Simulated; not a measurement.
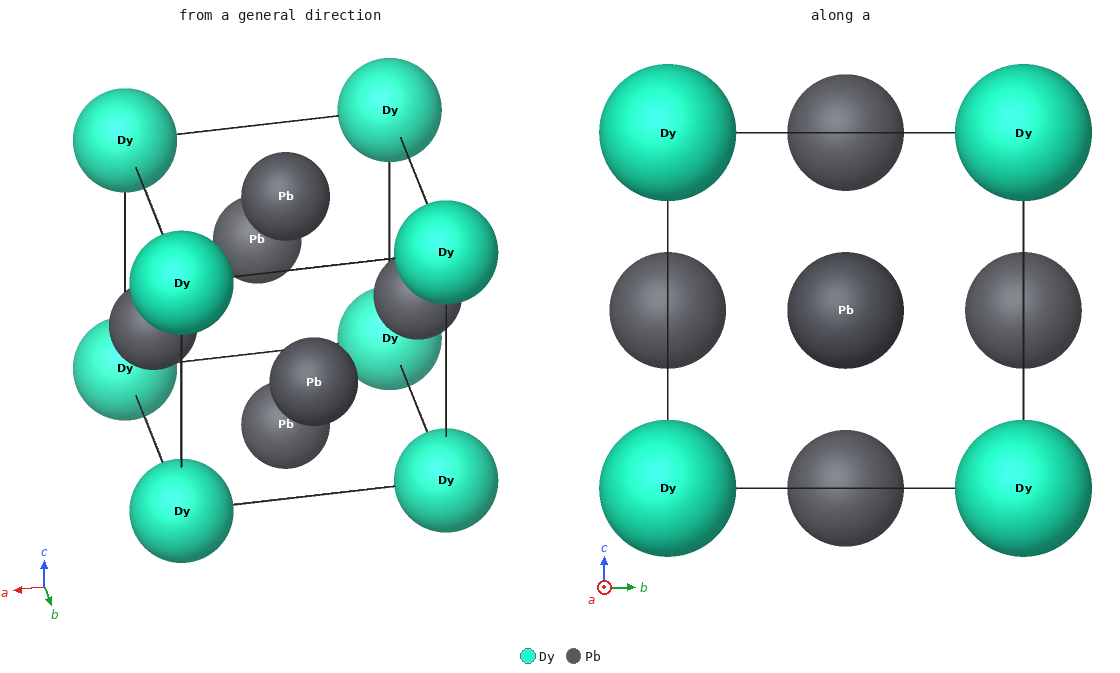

Spheres-only drawing of the structure, looking from a general direction and along the a axis. The wireframe shows the conventional unit cell.

Formula?

Answer. DyPb₃. The cell holds 1 Dy, 3 Pb, counting shared atoms by their share.

What lattice type does the structure have?

Answer. Primitive cubic.

Which space group does it belong to?

Answer. Pm-3m (No. 221), with Dy on 1a and Pb on 3c.

The cell started as a structure type known for this compound. Earlier steps of the study, as a rule a relaxation of our own, may have changed the cell and positions, so they can lie some per cent off the listed ones. It was the input of a calculation with the program.

At this level of theory the run's own cell isn't at rest (compressed, at 5 GPa), so its distances can differ from those at equilibrium, the more so the softer the solid.

Run time: the PBE+U single point behind this (4 atoms in its input) took 14 s of wall time on 4 threads of Arm Neoverse V1, with a peak memory of 0.64 GiB. The host was shared, and the program was a development build.
